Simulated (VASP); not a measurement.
# A series of single points on ZnO

System: ZnO (Pm-3m, 2 atoms in the cell).
Method: Kohn-Sham DFT of a periodic cell, PBE, VASP PAW PBE potentials, recommended, no spin polarisation (VASP 6.6.1).

The 7 runs differ only in the geometry, by an even scaling of the cell at fixed fractional positions. The structure was built on a prototype by a generator; it need not be a known phase.

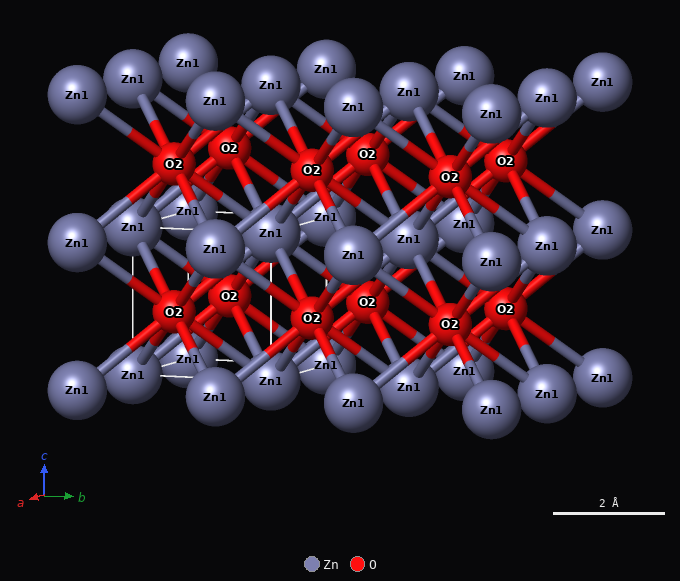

Figure 1. The structure of run 4 (ball-and-stick view of the cell of the calculation, repeated 2 × 3 × 2, seen slightly off an axis; atoms are numbered from 1 in the order of the input).

### INCAR of run 4
```
PREC = Accurate
ENCUT = 520
EDIFF = 1E-7
ISMEAR = -1
SIGMA = 0.05
LREAL = False
LASPH = True
NELM = 60
ALGO = Normal
ISIF = 2
LWAVE = False
LCHARG = False
GGA = PE
NBANDS = 16
```

### KPOINTS of run 4
```
regular mesh
0
Gamma
  10 10 10
```

### POSCAR of run 4
```
ZnO
1.0
    2.6882100000      0.0000000000      0.0000000000
    0.0000000000      2.6882100000      0.0000000000
    0.0000000000      0.0000000000      2.6882100000
Zn O
1 1
Direct
    0.0000000000      0.0000000000      0.0000000000
    0.5000000000      0.5000000000      0.5000000000
```

Command:
```bash
cat potpaw_PBE.64/Zn/POTCAR potpaw_PBE.64/O/POTCAR > POTCAR
mpirun -np 1 vasp_std > vasp.out
```

Run 2 has the same physical settings and fractional positions; its lattice vectors (Å) are:
```
   2.651878    0.000000    0.000000
   0.000000    2.651878    0.000000
   0.000000    0.000000    2.651878
```

### Results, with one run withheld

```tsv
run	volume per atom (Å³)	free energy per atom, from the lowest run given (meV)	pressure (GPa)
1	9.130	22.98	12.29
2	9.325	?	?
3	9.519	3.04	4.08
4	9.713	0.00	0.62
5	9.907	0.92	−2.47
6	10.102	5.40	−5.21
7	10.296	13.03	−7.66
```

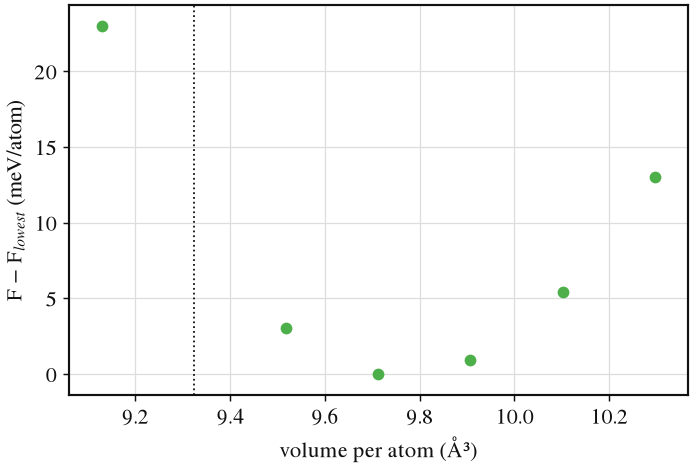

Figure 2. Free energy per atom of the runs given; the dotted line marks run 2.

What should run 2 give?

A cubic polynomial in V^(−2/3) (the Birch–Murnaghan form), fitted to the 6 runs given, misses them by under 0.01 meV per atom. With x = V^(−2/3) − 0.21888 Å⁻², it reads F = −0.12182 − 22.103 x + 2.2809e+05 x² + 3.2266e+05 x³ (meV per atom). At run 2 it gives 10.50 meV per atom, and the run itself gives 10.51. The slope of the fit gives a pressure −dF/dV of 8.13 GPa there, and the run prints 7.96 GPa. The two needn't agree exactly: the fit is approximate, and the printed stress carries an error of its own. The fit has its minimum at 9.762 Å³ per atom, where V d²F/dV² gives 160 GPa: the bulk modulus at this level, since symmetry fixes the shape and the positions.

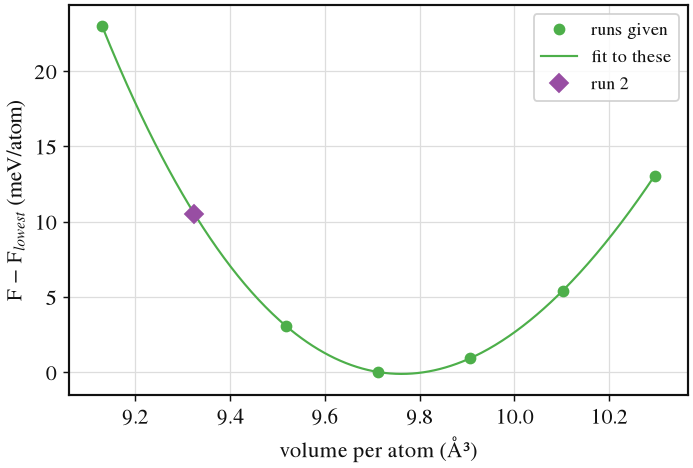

Figure 3. The fit and the withheld run.

### OSZICAR and lines of OUTCAR (run 2)
```
N       E                     dE             d eps       ncg     rms          rms(c)
DAV:   1     0.890258632402E+02    0.89026E+02   -0.97231E+03  1880   0.176E+03
DAV:   2    -0.499277391618E+01   -0.94019E+02   -0.83560E+02  2040   0.294E+02
DAV:   3    -0.921851328615E+01   -0.42257E+01   -0.42102E+01  1944   0.626E+01
DAV:   4    -0.923584240638E+01   -0.17329E-01   -0.17328E-01  2160   0.403E+00
DAV:   5    -0.923589040790E+01   -0.48002E-04   -0.48001E-04  2016   0.202E-01    0.862E+00
DAV:   6    -0.752420060033E+01    0.17117E+01   -0.29715E+00  2408   0.630E+01    0.610E+00
DAV:   7    -0.750261349512E+01    0.21587E-01   -0.60260E-01  1856   0.120E+01    0.317E+00
DAV:   8    -0.747498579986E+01    0.27628E-01   -0.79640E-02  1904   0.252E+00    0.643E-01
DAV:   9    -0.747193263906E+01    0.30532E-02   -0.38246E-03  2544   0.123E+00    0.968E-02
DAV:  10    -0.747196284265E+01   -0.30204E-04   -0.70928E-04  1928   0.233E-01    0.566E-02
DAV:  11    -0.747197559319E+01   -0.12751E-04   -0.25100E-05  1992   0.528E-02    0.726E-03
DAV:  12    -0.747197413251E+01    0.14607E-05   -0.20424E-06  2448   0.186E-02    0.141E-03
DAV:  13    -0.747197405321E+01    0.79300E-07   -0.21586E-07  1888   0.404E-03
   1 F= -.74719741E+01 E0= -.74716986E+01  d E =-.550992E-03
[... from OUTCAR:]
  free energy    TOTEN  =        -7.47197405 eV
  energy without entropy =       -7.47142306  energy(sigma->0) =       -7.47169856
 E-fermi :   3.6820     XC(G=0): -12.7353     alpha+bet :-10.0858
  free  energy   TOTEN  =        -7.4719740532 eV
  energy  without entropy=       -7.4714230607  energy(sigma->0) =       -7.47169856
```

Wall-clock times with 2 atoms in the input: PBE single point, 12 s; PBE equation of state (6 runs), 9.5 to 19 s each. They ran on one MPI rank of Intel Xeon Platinum 8488C (Sapphire Rapids). Each time covers all that its run computed. The hosts were shared with other jobs.
